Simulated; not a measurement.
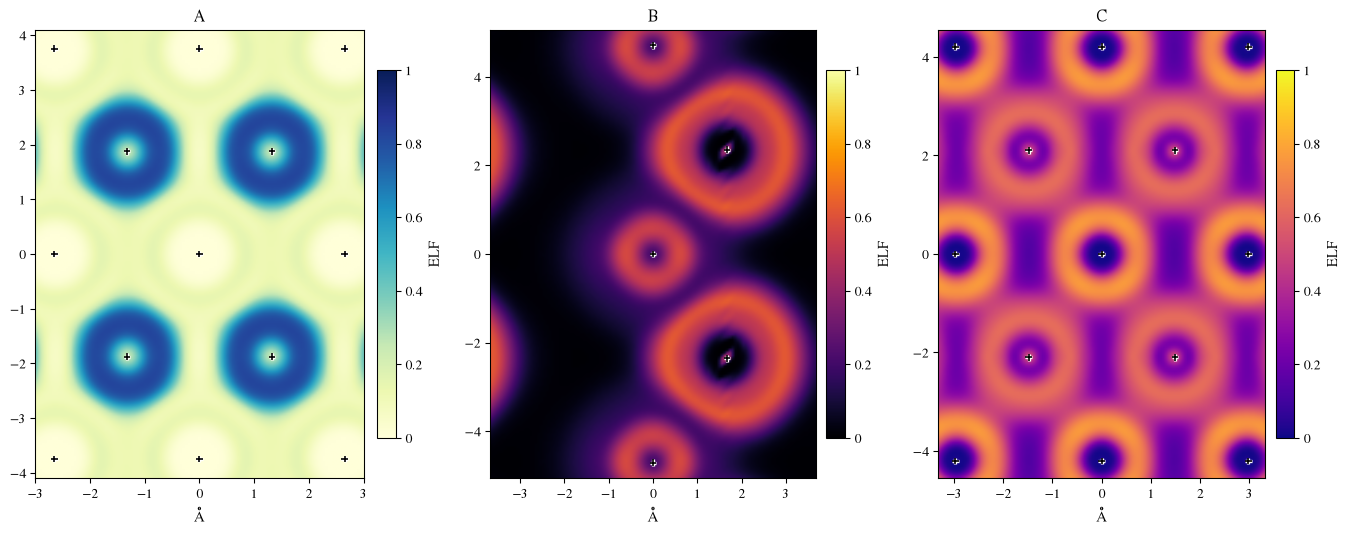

The electron localisation function of 3 systems, each on a plane through atoms (crosses mark nuclei in the plane).

Method: Kohn-Sham DFT of a periodic cell, PBE, built-in PAW.

System 1: BAs, the (011̄) plane of the conventional cell. Space group Pm-3m; a generated structure, not necessarily the stable one; computed pressure about −3 GPa in this cell.

System 2: ZnO, the (101) plane of the conventional cell. Space group Pm-3m; a generated structure, not necessarily the stable one; computed pressure about 7 GPa in this cell.

```xyz
2
Lattice="2.6519 0.0000 0.0000 0.0000 2.6519 0.0000 0.0000 0.0000 2.6519" Properties=species:S:1:pos:R:3 pbc="T T T"
Zn    0.0000    0.0000    0.0000
O     1.3259    1.3259    1.3259
```

System 3: TePd, the (110) plane of the conventional cell. Space group F-43m; a generated structure, not necessarily the stable one; built by placing these elements on a known structure type; computed pressure about −9 GPa in this cell.

Match each panel to its system.

Panel A is system 2, ZnO: the plane holds Zn and O. Zn–O (2.30 Å): the ELF peaks at about 0.80 in the valence shell of O, 0.6 Å from its nucleus, and drops to about 0.10 between the two atoms; no localised pair shows between them. Panel B is system 3, TePd: the plane holds Pd and Te. Te–Pd (2.89 Å): the ELF is about 0.40 at the midpoint and 0.20 at its lowest between the atoms (no localised pair shows between them). Panel C is system 1, BAs: the plane holds B and As. B–As (2.57 Å): the ELF peaks at about 0.75 in the valence shell of B, 0.7 Å from its nucleus, and drops to about 0.50 between the two atoms.

Time and hardware: 3 timed runs behind this (PBE single point; inputs of 2 atoms) took 0.96 to 2.3 s of wall time each, on one thread of Intel Xeon at 2.3 GHz. Launch command: `dft run input.yaml --threads 1 --pin off --max-ram 3584MiB --backend cpu --events-out ev --progress --plain --runs-dir out`. The hosts were shared, so the times are rough. The program was a development build.
